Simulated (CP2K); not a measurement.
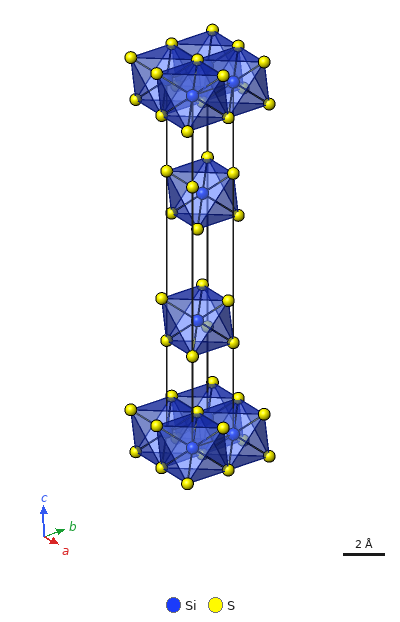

**Figure 1.** The structure (polyhedral view of the cell 3 times as large as that of the calculation, set on its symmetry axes, seen slightly off an axis; polyhedra are completed across the faces of the cell).

SiS₂: single-point calculation

System: SiS₂ (3 atoms in the cell).
Method: DFT, PBE, Gaussian and plane waves, basis DZVP-MOLOPT-SR-GTH, GTH potentials (CP2K 2026.2).

The structure was built on a prototype by a generator. The geometry comes from this level: r2scan-rvv10 (a point of a series of volumes). It belongs to a series of runs on one base structure; here: volume +6%.

Output
```
3760zx

 CP2K| version string:                                       CP2K version 2026.2
 CP2K|            -lib tblite libvori libbqb
 CP2K| Input file name                                                   run.inp

 GLOBAL| Force Environment number                                              1
 GLOBAL| Cholesky decomposition library                                ScaLAPACK
 GLOBAL| Direct generalized diagonalization requested                          F
 GLOBAL| Matrix multiplication library                                 ScaLAPACK

 GENERATE|  Preliminary Number of Bonds generated:                             0
 GENERATE|  Achieved consistency in connectivity generation.

 *******************************************************************************
 *******************************************************************************
 **                                                                           **
 **     #####                         ##              ##                      **
 **    ##   ##            ##          ##              ##                      **
 **   ##     ##                       ##            ######                    **
 **   ##     ##  ##   ##  ##   #####  ##  ##   ####   ##    #####    #####    **
 **   ##     ##  ##   ##  ##  ##      ## ##   ##      ##   ##   ##  ##   ##   **
 **   ##  ## ##  ##   ##  ##  ##      ####     ###    ##   ######   ######    **
 **    ##  ###   ##   ##  ##  ##      ## ##      ##   ##   ##       ##        **
 **     #######   #####   ##   #####  ##  ##  ####    ##    #####   ##        **
 **           ##                                                    ##        **
 **                                                                           **
 **                                                ... make the atoms dance   **
 **                                                                           **
 **                      J. Chem. Phys. 152, 194103 (2020)                    **
 **                                                                           **
 *******************************************************************************

 TOTAL NUMBERS AND MAXIMUM NUMBERS

  Total number of            - Atomic kinds:                                   2
                             - Atoms:                                          3
                             - Shell sets:                                     3
                             - Shells:                                        15
                             - Primitive Cartesian functions:                 12
                             - Cartesian basis functions:                     42
                             - Spherical basis functions:                     39

  Maximum angular momentum of- Orbital basis functions:                        2
                             - Local part of the GTH pseudopotential:          0
                             - Non-local part of the GTH pseudopotential:      2

 SCF PARAMETERS         Density guess:                                    ATOMIC
                        --------------------------------------------------------
                        max_scf:                                              80
                        max_scf_history:                                       0
                        max_diis:                                              4
                        --------------------------------------------------------
                        eps_scf:                                        1.00E-06
                        eps_scf_history:                                0.00E+00
                        eps_diis:                                       1.00E-01
                        eps_eigval:                                     1.00E-05
                        --------------------------------------------------------
                        level_shift [a.u.]:                             0.000000
                        added MOs                                         9    0
                        --------------------------------------------------------
                        Mixing method:                            BROYDEN_MIXING
                                                charge density mixing in g-space
                        --------------------------------------------------------
                        Smear method:                                FERMI_DIRAC
                        Electronic temperature [K]:                        232.0
                        Electronic temperature [a.u.]:                  7.35E-04
                        Accuracy threshold:                             1.00E-10
                        --------------------------------------------------------
                        No outer SCF

 Extrapolation method: initial_guess

 Number of electrons:                                                         16
 Number of occupied orbitals:                                                  8
 Number of molecular orbitals:                                                17

 Number of orbital functions:                                                 39
 Number of independent orbital functions:                                     39

 SCF WAVEFUNCTION OPTIMIZATION

  ------------------------------------------------------------------------------
     1 NoMix/Diag. 0.30E+00    0.6     1.17682523       -24.6048269393 -2.46E+01
     2 Broy./Diag. 0.30E+00    0.9     0.08498384       -24.2691215049  3.36E-01
     3 Broy./Diag. 0.30E+00    0.9     0.06135255       -24.3990826514 -1.30E-01
     4 Broy./Diag. 0.30E+00    0.9     0.00488200       -24.4347818415 -3.57E-02
     5 Broy./Diag. 0.30E+00    0.8     0.00131244       -24.4251189805  9.66E-03
     6 Broy./Diag. 0.30E+00    0.8     0.00092433       -24.4154295581  9.69E-03
     7 Broy./Diag. 0.30E+00    0.9     0.00005424       -24.4122455262  3.18E-03
     8 Broy./Diag. 0.30E+00    0.9     0.00004585       -24.4122658515 -2.03E-05
     9 Broy./Diag. 0.30E+00    0.8     0.00000726       -24.4123472109 -8.14E-05
    10 Broy./Diag. 0.30E+00    0.8     0.00000385       -24.4124004114 -5.32E-05
    11 Broy./Diag. 0.30E+00    0.8     0.00000130       -24.4123941092  6.30E-06
    12 Broy./Diag. 0.30E+00    0.8     0.00000063       -24.4123898507  4.26E-06

  *** SCF run converged in    12 steps ***

  Electronic density on regular grids:        -16.0000000000        0.0000000000
  Core density on regular grids:               15.9999999980       -0.0000000020
  Total charge density on r-space grids:       -0.0000000020
  Total charge density g-space grids:          -0.0000000020

  Overlap energy of the core charge distribution:               0.00000000000934
  Self energy of the core charge distribution:                -58.61709958937729
  Core Hamiltonian energy:                                     13.09446034722400
  Hartree energy:                                              26.88583443437011
  Exchange-correlation energy:                                 -5.77558504289270
  Electronic entropic energy:                                  -0.00000000000000
  Fermi energy:                                                 0.17353604062609

  Total energy:                                               -24.41238985066655
  Total energy (extrapolated to T->0):                        -24.41238985066655

 ENERGY| Total FORCE_EVAL ( QS ) energy [hartree]            -24.412387359266106

 FORCES| Atomic forces [hartree/bohr]
 FORCES|   Atom     x               y               z               |f|
 FORCES|      1  2.17735987E-08 -1.54337375E-08 -1.51099502E-08   3.06692101E-08
 FORCES|      2  8.75718452E-03  2.39234734E-03  1.44999174E-03   9.19315412E-03
 FORCES|      3 -8.75720630E-03 -2.39233190E-03 -1.44997663E-03   9.19316846E-03
 FORCES| Sum    -1.95278516E-12 -5.11421201E-13 -3.47058753E-13
 FORCES| Total atomic force                                       2.04826055E-12

 STRESS| Analytical stress tensor [bar]
 STRESS|                        x                   y                   z
 STRESS|      x       -2.47178292849E+04   2.52952944918E+03   1.53311664269E+03
 STRESS|      y        2.52952944918E+03  -3.32859815158E+04   4.18801809059E+02
 STRESS|      z        1.53311664269E+03   4.18801809059E+02  -3.37232065611E+04
 STRESS| 1/3 Trace                                            -3.05756724539E+04
 STRESS| Determinant                                          -2.74444121263E+13

 STRESS| Eigenvectors and eigenvalues of the analytical stress tensor [bar]
 STRESS|                        1                   2                   3
 STRESS| Eigenvalues  -3.39770729084E+04  -3.39770064701E+04  -2.37729379833E+04
 STRESS|      x          -0.271280822953     -0.137861172145      0.952575987684
 STRESS|      y           0.491416638542      0.831136319905      0.260234711557
 STRESS|      z           0.827596763202     -0.538708376536      0.157724071049
```

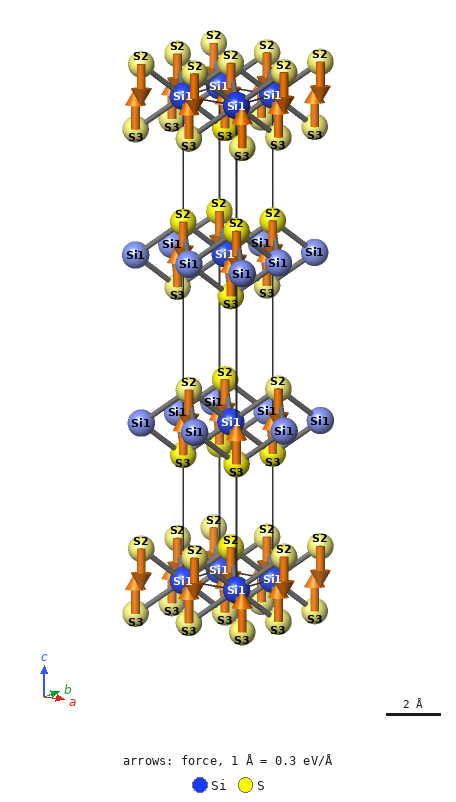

**Figure 2.** Forces on the atoms as orange arrows (ball-and-stick view of the cell 3 times as large as that of the calculation, set on its symmetry axes, seen slightly off an axis; neighbours outside the cell are drawn fainter; atoms are numbered from 1 in the order of the input). The largest act on S2, S3 (0.47 eV/Å). The geometry is not a stationary point of this energy.

The run was set up as follows.

Input
```
&GLOBAL
 PROJECT run
 RUN_TYPE ENERGY_FORCE
 PRINT_LEVEL LOW
&END GLOBAL
&FORCE_EVAL
 METHOD QS
 STRESS_TENSOR ANALYTICAL
 &DFT
  BASIS_SET_FILE_NAME BASIS_MOLOPT
  POTENTIAL_FILE_NAME GTH_POTENTIALS
  &QS
   EXTRAPOLATION USE_GUESS
  &END QS
  &MGRID
   CUTOFF 350
   REL_CUTOFF 50
  &END MGRID
  &XC
   &XC_FUNCTIONAL PBE
   &END XC_FUNCTIONAL
  &END XC
  &KPOINTS
   SCHEME MONKHORST-PACK 5 5 5
   SYMMETRY F
   FULL_GRID F
  &END KPOINTS
  &SCF
   ADDED_MOS 9
   EPS_SCF 1e-6
   MAX_SCF 80
   &DIAGONALIZATION
   &END DIAGONALIZATION
   &MIXING
    METHOD BROYDEN_MIXING
    ALPHA 0.3
   &END MIXING
   &SMEAR
    METHOD FERMI_DIRAC
    ELECTRONIC_TEMPERATURE [K] 232
   &END SMEAR
   &PRINT
    &ITERATION_INFO
    &END ITERATION_INFO
   &END PRINT
  &END SCF
 &END DFT
 &SUBSYS
  &CELL
   A 6.34934739 0.00000000 0.00000000
   B 5.46744461 3.22819789 0.00000000
   C 5.46744461 1.49363661 2.86187199
  &END CELL
  &COORD
   SCALED
   Si -0.00000000 -0.00000000 -0.00000000
   S 0.25963215 0.25963215 0.25963215
   S 0.74036785 0.74036785 0.74036785
  &END COORD
  &KIND Si
   BASIS_SET DZVP-MOLOPT-SR-GTH
   POTENTIAL GTH-PBE
  &END KIND
  &KIND S
   BASIS_SET DZVP-MOLOPT-SR-GTH
   POTENTIAL GTH-PBE
  &END KIND
 &END SUBSYS
 &PRINT
  &STRESS_TENSOR
  &END STRESS_TENSOR
  &FORCES
  &END FORCES
 &END PRINT
&END FORCE_EVAL
```

Launched with:
```bash
cp2k.psmp -i run.inp
```

Results in brief

- outcome: converged
- space group (tolerance 0.01 Å): R-3m (166)
- free energy: −664.2949 eV
- pressure: −3.06 GPa
- largest force (length of the vector): 0.473 eV/Å
- hardware: 2 threads of Arm Neoverse V1, 24 GiB of memory available, shared host
- wall time: 12 s (CPU time 22 s)
- peak memory: 0.36 GiB
